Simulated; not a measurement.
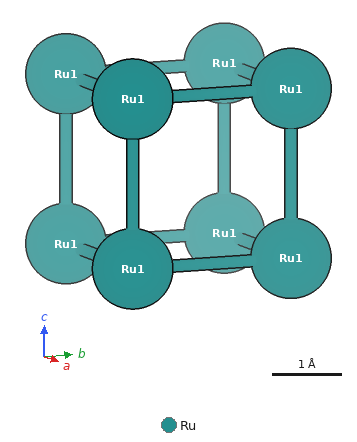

**Figure 1.** The structure (ball-and-stick view of the cell of the calculation, seen slightly off an axis; atoms are numbered from 1 in the order of the input).

# Single-point calculation of Ru (charge +6)

Ru (Pm-3m, 1 atom in the cell, total charge +6), computed with DFT, PBE, all-electron LAPW, no spin polarisation.

Some settings of this run were made unusual or wrong on purpose. Figures and captions count atoms from 1; the log counts them from 0 in places.

**Input file**
```yaml
crystal:
  lattice:
    - [2.5115441295, 0.0, 0.0]
    - [0.0, 2.5115441295, 0.0]
    - [0.0, 0.0, 2.5115441295]
  atoms:
    - { symbol: Ru, position: [0.0, 0.0, 0.0] }
kpoints:
  mp_grid: { grid: [13, 13, 13] }
  band_path:
    path:
      - [0.0, 0.0, 0.0]
      - [0.0, 0.5, 0.0]
      - [0.5, 0.5, 0.0]
      - [0.0, 0.0, 0.0]
      - [0.5, 0.5, 0.5]
      - [0.0, 0.5, 0.0]
      - [0.5, 0.5, 0.5]
      - [0.5, 0.5, 0.0]
    npoints: 14
scf:
  occupations: { method: fermi_dirac, width: 0.08 }
  max_iter: 50
hamiltonian:
  xc: pbe
  pseudopotentials: { kind: all_electron, lapw: { basis_error: 0.00025 } }
output:
  forces: true
  stress: true
  eigenvalues: true
  populations: true
total_charge: 6
```

Hardware: 1 thread of Arm Neoverse V1, 24 GiB of memory available, shared host.

Launched with:
```bash
dft run input.yaml --threads 1 --pin off --max-ram 2048MiB --backend cpu --events-out ev --progress --plain --runs-dir out
```

**What the program printed**
```
Ru: projections on atomic orbitals take those of the free atom 1s2 2s2 2p6 3s2 3p6 3d10 4s2 4p6 4d7 5s1, of charge +0.00 (hamiltonian.pseudopotentials.projection_atoms)
LAPW: plane waves up to 9.730 Å⁻¹, error target 2.5e-4 eV per atom; small_component_spin mean_spin; Ru in spheres of 1.256 Å, 32 of its electrons in bands, Dirac shells [] (how accurate: hamiltonian.pseudopotentials.lapw.basis_error, Limitations)
Engine: dft, aarch64-unknown-linux-gnu
Pseudopotentials: kind: all_electron
Pseudopotential: Ru, LAPW, valence charge 32, lapw/all_electron/scalar/gaussian/Ru, Koelling and Harmon's equation, gaussian nucleus
Functional definition: PBE
  parameter kappa = 0.804
  parameter beta = 0.06672455060314922
  exchange = pbe_x(kappa = kappa, mu = beta*pi^2/3)
  correlation = pbe_c(beta = beta)
Crystal: 1 atoms, lattice volume = 15.842 Å³
Basis set: ecut = 360.7228971785032 eV, 251 PW (Γ), exchange–correlation at level 2
Bands: 17, of which v1, the nominal top of the filled ones, is band 13 counted from 1 (12 counted from 0)
Symmetry: 48 space group operations
Space group: Pm-3m (ITA 221), of the structure as read, at distance tolerance 2.5e-5 Å
k-points: 84 of 2197
Non-local potential: Ru, projectors of the file, none
Initial density: superposition of atomic densities (chi_scale 0.1, normalization cell)
Initial wavefunctions: plane waves of lowest kinetic energy (no species holds an atomic orbital)
Functional: x = pbe(κ = 0.804, μ = 0.2195149727645171), c = pbe(β = 0.06672455060314922)
iter 1 solved again at ethr=1.27e-3 eV; its pass at ethr=1.00e-1 eV (dr2=3.29e-1 eV) is discarded
SCF iter   1: F=—  HF=-123405.891476 eV  |F-HF|=—  |Δ(HF+E_count)|=         —  Δρ=4.79e-2  dr2=3.29e-1  ethr=1.27e-3  ⟨swp⟩=2.0  Hψ=8832  notcnv=0
preconditioner: auto → LDOS  [metal: Δε(μ)=0.006 eV  Ē_g=1.746 eV  σ=0.080 eV  W_gap=0.02  n_scr=6 (ndim 8)  ℏωp=13.2 eV  f_vac=0.418  D(μ)=2.49/eV (n_scr^D=32)  β→1.0]
SCF iter   2: F=—  HF=-123402.066909 eV  |F-HF|=—  |Δ(HF+E_count)|=    3.82e0  Δρ=5.38e-2  dr2=2.55e-1  ethr=1.27e-3  ⟨swp⟩=3.0  Hψ=4731  notcnv=0
SCF iter   3: F=—  HF=-123402.013988 eV  |F-HF|=—  |Δ(HF+E_count)|=   5.29e-2  Δρ=1.87e-2  dr2=3.76e-2  ethr=9.82e-4  ⟨swp⟩=2.0  Hψ=4190  notcnv=0
iter 4 solved again at ethr=6.42e-6 eV; its pass at ethr=1.44e-4 eV (dr2=1.67e-3 eV) is discarded
SCF iter   4: F=—  HF=-123402.053431 eV  |F-HF|=—  |Δ(HF+E_count)|=         —  Δρ=3.80e-3  dr2=1.67e-3  ethr=6.42e-6  ⟨swp⟩=2.0  Hψ=7702  notcnv=0
the basis was enlarged: its passes take 3.5 MiB over the memory plan, 1 of 1 planned eigensolver slots
SCF iter   5: F=—  HF=-123402.049809 eV  |F-HF|=—  |Δ(HF+E_count)|=   3.62e-3  Δρ=6.02e-4  dr2=2.19e-5  ethr=6.42e-6  ⟨swp⟩=3.0  Hψ=4539  notcnv=0
SCF iter   6: F=—  HF=-123402.049822 eV  |F-HF|=—  |Δ(HF+E_count)|=   1.35e-5  Δρ=8.61e-5  dr2=2.67e-7  ethr=8.42e-8  ⟨swp⟩=3.0  Hψ=4538  notcnv=0
SCF iter   7: F=-123402.049823 eV  HF=-123402.049823 eV  |F-HF|=1.12e-8  |Δ(HF+E_count)|=   1.04e-6  Δρ=7.93e-6  dr2=2.02e-9  ethr=1.03e-9  ⟨swp⟩=3.0  Hψ=4636  notcnv=0
SCF 1 converged in 7 iterations: F = -123402.049823 eV  dr2 = 2.02e-9
NSCF: frozen V_eff on 99 k-points
SCF converged after 7 iterations
Free energy (F): -123402.049823 eV
Harris-Foulkes:  -123402.049823 eV  (|F-HF|=1.12e-8)
Internal energy: -123402.008368 eV  (E = F + TS)
E sigma→0 (E₀):  -123402.029095 eV
Entropy (-TS):   -0.041455 eV (-41.455 meV/atom)
Fermi energy:    13.177804 eV
--- Per-component energies (eV) ---
  E_band       = -5554.036494
  E_kinetic    = 127843.092853
  E_xc         = -3545.822346
  E_electrostatic = -247699.278874  (all electrons and nuclei)
  E_smearing   = -0.041455  (= −TS)
  E_closure    = 0.000000  (closes the sum)
  E_deformation_potential = 170.744768  (in the stress; not in F)
  E_atoms      = -123285.943890  (free atoms, spherical and without spin; not in F)
  Σ components = -123402.049823   (vs F -123402.049823, Δ=0.00e0)
  Basis errors (estimates in eV, not in F): energy 5.9e-5 per atom: plane waves 5.1e-5 (3.2e-5 summed), levels above the bands 1.2e-37, relativity 2.8e-8, radial functions 7.8e-6, core shells 1.9e-7; eigenvalues (radial functions only) 1.0e-7; not estimated: angular momenta, meshes, grids; target (lapw.basis_error) 2.5e-4; muffin-tin radii Ru 1.256 Å
--- Forces (eV/Å), atoms counted from 1 ---
  atom   1  Ru     0.00000000     0.00000000     0.00000000
  max |Σ_I F_I| component: 4.77e-31 eV/Å
--- Stress (GPa, compression-positive) ---
       95.741832       0.000000       0.000000
        0.000000      95.741832       0.000000
        0.000000       0.000000      95.741832
  P = ⅓ Tr σ = 95.7418 GPa (957.418 kbar)
--- Band table (eV; the first three rows and the last of 84) ---
  k-point 0: bands = ["-437.7589", "-437.7589", "-437.7589", "-264.0760", "-264.0760", "-264.0760", "-263.9729", "-263.9729", "-62.4865", "-30.9680", "-30.9680", "-30.9680", "11.3550", "11.3550", "15.8031", "15.8031", "15.8031"]
  k-point 1: bands = ["-437.7589", "-437.7589", "-437.7589", "-264.0760", "-264.0760", "-264.0760", "-263.9729", "-263.9729", "-62.4821", "-31.0027", "-30.9653", "-30.9653", "11.3691", "11.5006", "15.7295", "15.7295", "15.8090"]
  k-point 2: bands = ["-437.7589", "-437.7589", "-437.7589", "-264.0760", "-264.0760", "-264.0760", "-263.9729", "-263.9729", "-62.4699", "-31.0982", "-30.9580", "-30.9580", "11.4084", "11.9009", "15.5294", "15.5294", "15.8252"]
  k-point 83: bands = ["-437.7589", "-437.7589", "-437.7589", "-264.0760", "-264.0760", "-264.0760", "-263.9729", "-263.9729", "-62.2613", "-31.4389", "-31.4385", "-31.4385", "13.1488", "13.1588", "13.1588", "16.6067", "16.6067"]
--- Löwdin populations: 1 site ---
  site symbol       q [e]
     0     Ru     37.8954
  spilling = 0.002753 (of n_electrons = 38.000000)
```

**File populations.tsv**
```
# site	symbol	l	j	q
# orbitals = lowdin
# n_electrons = 38.000000
# spilling = 0.002753
# projection_atom_Ru: 1s2 2s2 2p6 3s2 3p6 3d10 4s2 4p6 4d7 5s1
0	Ru	0_1S	-	1.999995
0	Ru	0_2S	-	1.999791
0	Ru	0_3S	-	1.996551
0	Ru	0_4S	-	1.936055
0	Ru	0_5S	-	0.064575
0	Ru	1_2P	-	5.999999
0	Ru	1_3P	-	5.999734
0	Ru	1_4P	-	5.960360
0	Ru	2_3D	-	9.999854
0	Ru	2_4D	-	1.938465
```

**What the run reported**

| quantity | value |
| --- | --- |
| outcome | converged |
| space group (tolerance 0.01 Å) | Pm-3m (221) |
| electrons in bands | 26 |
| free energy | −123402.0498 eV |
| Fermi energy | 13.178 eV |
| pressure | 95.74 GPa |
| largest force (length of the vector) | under 0.001 eV/Å |
| wall time | 16 s |
| peak memory | 0.33 GiB |

A setting was made wrong on purpose: a charge that the system can't hold (`total_charge`). So large a charge makes the cell unphysical, and its energy depends on the uniform background. The program still converged; that alone doesn't make its numbers results for the intended system.
